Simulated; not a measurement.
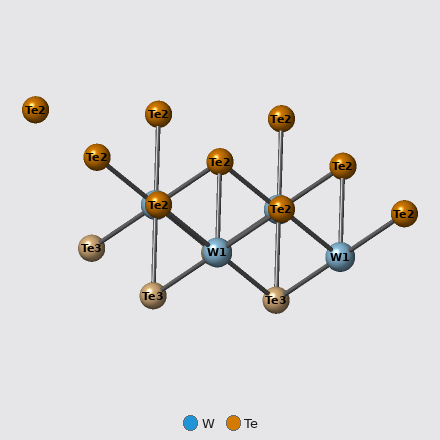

The system is Pt on a two-dimensional sheet of Te₂W of the 1T type (3 atoms of substrate and one adsorbate in a 1 × 1 cell); the picture shows it without the atoms that are moved over the map. Pt is moved over the surface cell; relaxed at each place: the height of the adsorbate's atoms; substrate rigid; the origin of the map has the adsorbate above Te2. Places are given modulo a cell vector. The map is drawn in real space over the plane of the surface. The grid has 6 × 6 points; 10 points were computed and 26 follow by symmetry. All energies are given in eV relative to the lowest grid point. With one adsorbate in each 1 × 1 cell, its nearest image is 3.5 Å away, so neighbouring adsorbates interact. All numbers below come from DFT PBE+D3(BJ), scalar-relativistic, plane waves, PAW. Settings: cutoff 420 eV, k-mesh 9×9×1, gaussian smearing 0.1 eV, spin-polarised.

Range: position of Pt4 along the first surface vector from 0.000 to 0.833; position of Pt4 along the second surface vector from 0.000 to 0.833.

**Predict the map.**

The lowest grid point is at a threefold hollow over a third-layer Te atom, (2/6, 4/6) of the cell vectors. There is a further well near a threefold hollow over a second-layer W atom, (4/6, 2/6) of the cell vectors (0.090 eV above the lowest at that grid point). The highest grid point, the top site over a surface Te atom, (0/6, 0/6) of the cell vectors, lies 0.505 eV above the lowest. On the interpolated surface the easiest way out of the lowest well to the well at a threefold hollow over a second-layer W atom, (4/6, 2/6) of the cell vectors passes a barrier of about 0.16 eV. At the lowest point the adsorbate has 3 Te at 2.69 Å as nearest neighbours, at the highest 1 Te at 2.47 Å. Its relaxed height above the top atom is 1.81 Å at the lowest and 2.47 Å at the highest point.

| second ↓, first → | 0/6 | 1/6 | 2/6 | 3/6 | 4/6 | 5/6 |
| --- | --- | --- | --- | --- | --- | --- |
| 5/6 | 0.480 | 0.408 | 0.185 | 0.185 | 0.408 | 0.480 |
| 4/6 | 0.361 | 0.185 | 0.000 | 0.185 | 0.361 | 0.427 |
| 3/6 | 0.128 | 0.185 | 0.185 | 0.128 | 0.240 | 0.240 |
| 2/6 | 0.361 | 0.408 | 0.361 | 0.240 | 0.090 | 0.240 |
| 1/6 | 0.480 | 0.480 | 0.427 | 0.240 | 0.240 | 0.427 |
| 0/6 | 0.505 | 0.480 | 0.361 | 0.128 | 0.361 | 0.480 |

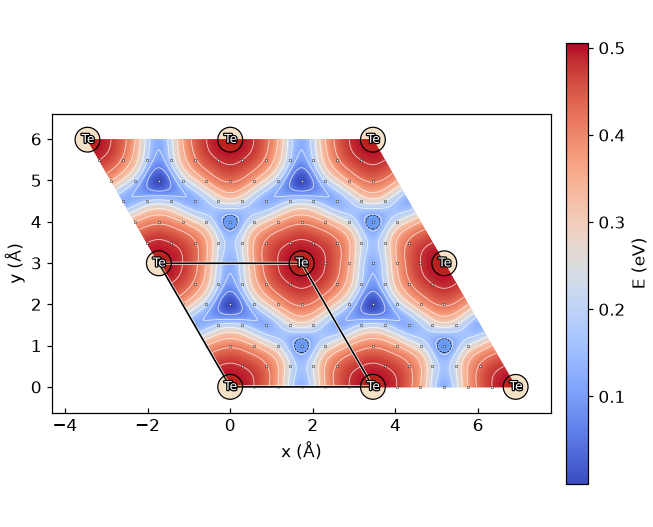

In the figure: a smooth colour map with a few white contour lines, dots at the grid points, labelled circles for the atoms of the top layer and small ones for the second layer, the outline of one cell of the 2 × 2 shown. Between grid points the surface is interpolated.

Each point was launched as `dft run input.yaml --threads 2 --pin off --max-ram 6144MiB --backend cpu --events-out ev --progress --plain --runs-dir out`. The whole map (10 points run) took 27 min on 2 threads of Arm Neoverse N1 (shared host).

PAW datasets: the set soft_1.
